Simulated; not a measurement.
Input of the run:

```
crystal:
  lattice:
    - [-2.0846519655, 2.0846519655, 7.2482833492]
    - [2.0846519655, -2.0846519655, 7.2482833492]
    - [2.0846519655, 2.0846519655, -7.2482833492]
  atoms:
    - { symbol: La, position: [0.0, 0.0, 0.0] }
    - { symbol: La, position: [0.75, 0.25, 0.5] }
    - { symbol: Si, position: [0.4165, 0.4165, 0.0] }
    - { symbol: Si, position: [0.1665, 0.6665, 0.5] }
    - { symbol: Si, position: [0.3335, 0.8335, 0.5] }
    - { symbol: Si, position: [0.5835, 0.5835, 0.0] }
basis:
  ecutwfc: 420
  ecutrho_ratio: 4
kpoints:
  mp_grid: { grid: [8, 8, 8] }
  band_path:
    path:
      - [[0.0, 0.0, 0.0], [0.0, 0.0, 0.5], [0.25, 0.25, 0.25], [0.0, 0.5, 0.0], [0.0, 0.0, 0.0], [0.5, 0.5, -0.5], [0.27067935, 0.72932065, -0.27067935]]
      - [[-0.27067935, 0.27067935, 0.27067935], [0.0, 0.0, 0.0]]
      - [[0.0, 0.0, 0.5], [-0.04135869, 0.04135869, 0.5]]
      - [[0.5, 0.5, -0.04135869], [0.5, 0.5, -0.5]]
    npoints: 10
hamiltonian:
  xc: pbe
scf:
  occupations: { method: gaussian, width: 0.05 }
output:
  forces: true
  stress: true
  eigenvalues: true
  populations: true
  hubbard: { sites: [{ species: La, l: f }] }
  eigenstates:
    nscf_kmesh: { grid: [12, 12, 12] }
    de_dk: true
    e_range: [-2.5, 2.5]
  write_density: true
  write_potential: true
  elf: true
  volumetric_format: npy
magnetization:
  noncollinear: true
  spin_orbit: true
```

Run as:
```bash
dft run input.yaml --threads 8 --pin off --max-ram 15360MiB --backend cpu --events-out ev --progress --plain --runs-dir out
```

How will the La f shell be filled?

Counting eigenvalues over 0.6 as filled, La has 0 filled f states (f⁰); the eigenvalues sum to 0.2.

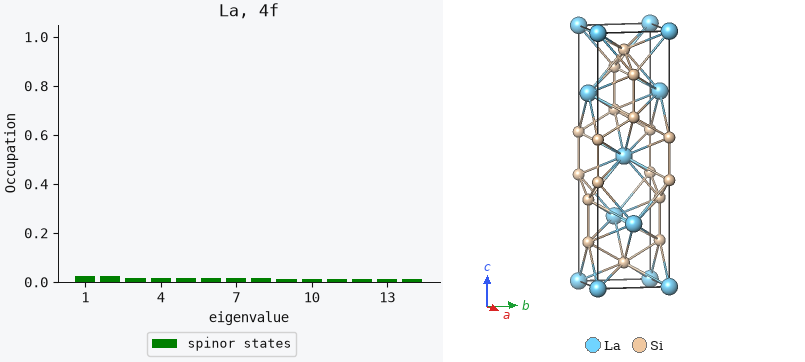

Eigenvalues of the local occupation matrix of the f shell (Löwdin-orthogonalised atomic projectors). The structure is drawn too.

Timing: the PBE single point with spin-orbit coupling behind this (6 atoms in its input) took 2.9 min of wall time on 8 threads of Intel Xeon at 2.5 GHz (Skylake/Cascade Lake), with a peak memory of 2 GiB. The host was shared with other jobs. The program was a development build.
